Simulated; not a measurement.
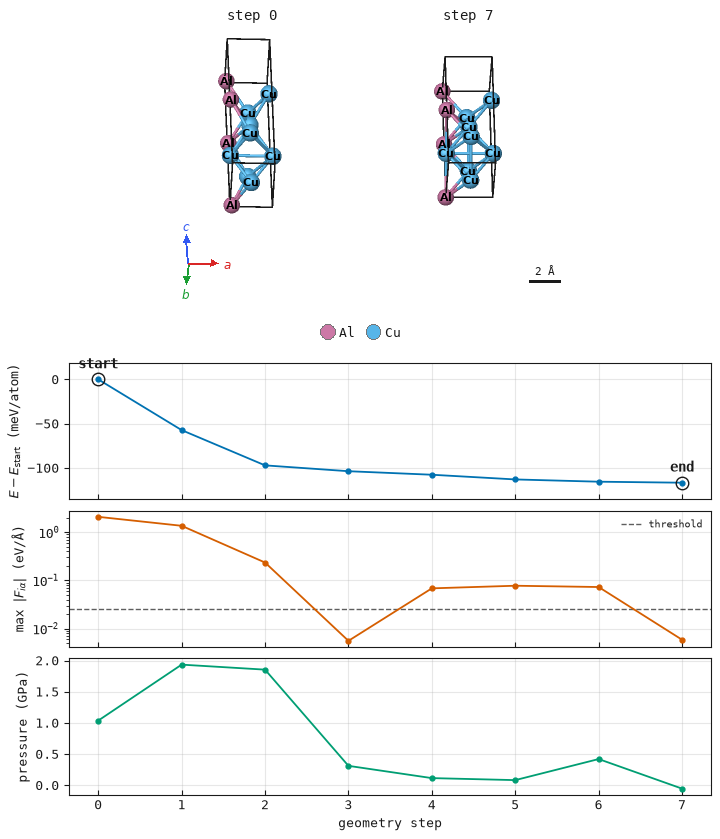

First and last geometry of a relaxation of solid AlCu3 (a generated structure, set up in P1) (coarse preliminary run), with the history of the run. The picture is a ball-and-stick view of the cell of the calculation, seen from a free direction.

Computed with DFT PBE, scalar-relativistic, plane waves, PAW. Settings: plane-wave cutoff 420 eV; k-point mesh 8 × 6 × 4; occupations gaussian; smearing width 0.2 eV; no spin polarisation; cell and atoms relaxed; force threshold 0.025 eV/Å; at most 60 steps.

### What do the curves and the structures tell?

The run was cut off at its time limit before it had confirmed the relaxation, so the last structure need not be the relaxed one. The energy falls by 117 meV per atom in 7 geometry steps. The largest force component goes from 2.1 to 0.0059 eV/Å. Pressure: 1.04 GPa at the start and −0.05 GPa at the end. A Cu atom moves most relative to the cell: 0.27 Å along [1 −1 −1]. Largest moves by element: Cu 0.27 Å, Al 0.21 Å. The volume changes by −3.2 %, with a 2.749 → 3.043 Å (+10.7 %), b 4.376 → 4.057 Å (−7.3 %), c 8.911 → 8.130 Å (−8.8 %), α 104.4° → 90.7°, β 92.2° → 90.1°, γ 89.6° → 90.0°. Some distances before and after: Al–Cu 3.711 → 2.866 Å, Al–Cu 3.691 → 2.874 Å, Cu–Cu 3.650 → 2.903 Å, Cu–Cu 3.561 → 2.879 Å. The space group stays P1 (No. 1).

Run time: the PBE cell relaxation behind this (8 atoms in its input) was stopped at its time limit after 9.7 min of wall time on one thread of Intel Xeon 6975P-C (Granite Rapids), with a peak memory of 0.81 GiB. Command: `dft run input.yaml --threads 1 --pin off --max-ram 2560MiB --backend cpu --events-out ev --progress --plain --runs-dir out`. The host was shared, and the program was a development build.
